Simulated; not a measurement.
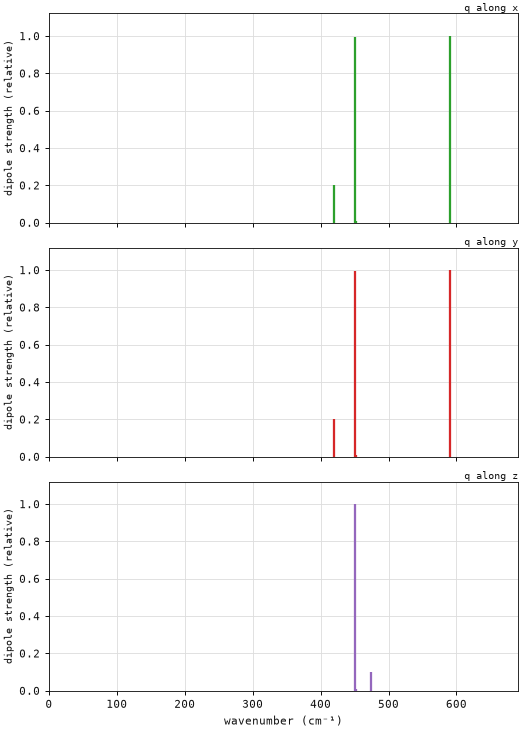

Caption: Polar optical modes, transverse and longitudinal, for each direction of approach to the zone centre for GaO, space group P-6m2 (No. 187) (cell built by us, not taken from a database). Each panel is scaled to its strongest line.

Along x the polar lines lie at 420.4, 451.3, 590.1 cm⁻¹; along y the polar lines lie at 420.4, 451.3, 590.1 cm⁻¹; along z the polar lines lie at 451.3, 474.1 cm⁻¹ (lines above 2 % of the strongest).

Method: optical phonons of an insulator on the approach to the zone centre along x, y and z with the field of polar modes, imaginary frequencies are negative; plane waves with PAW datasets. Level: PBE, no spin polarisation.

wave cutoff 420 eV; k mesh 12×12×2; occupations fixed; volume relative to the relaxed cell 1.02.

Starting cell:
```xyz
8
Lattice="3.1012 0.0000 0.0000 -1.5506 2.6857 0.0000 0.0000 0.0000 14.9524" Properties=species:S:1:pos:R:3 pbc="T T T"
Ga    0.0000    1.7905    6.2236
Ga    0.0000    1.7905    8.7289
Ga    0.0000    0.0000    1.2527
Ga    0.0000    0.0000   13.6998
O     1.5506    0.8952    1.9843
O     1.5506    0.8952   12.9682
O     0.0000    0.0000    5.4917
O     0.0000    0.0000    9.4608
```

Keep in mind: response not fully shown to be converged on the k mesh; weakly bound, no dispersion correction.

The PBE phonon run behind this took 4.1 min of wall time on 2 threads of Intel Xeon 6975P-C (Granite Rapids), with a peak memory of 2.2 GiB. Launch command: `dft run input.yaml --threads 2 --pin off --max-ram 6144MiB --backend cpu --events-out ev --progress --plain --runs-dir out`. The host was shared with other jobs. The program was a development build.
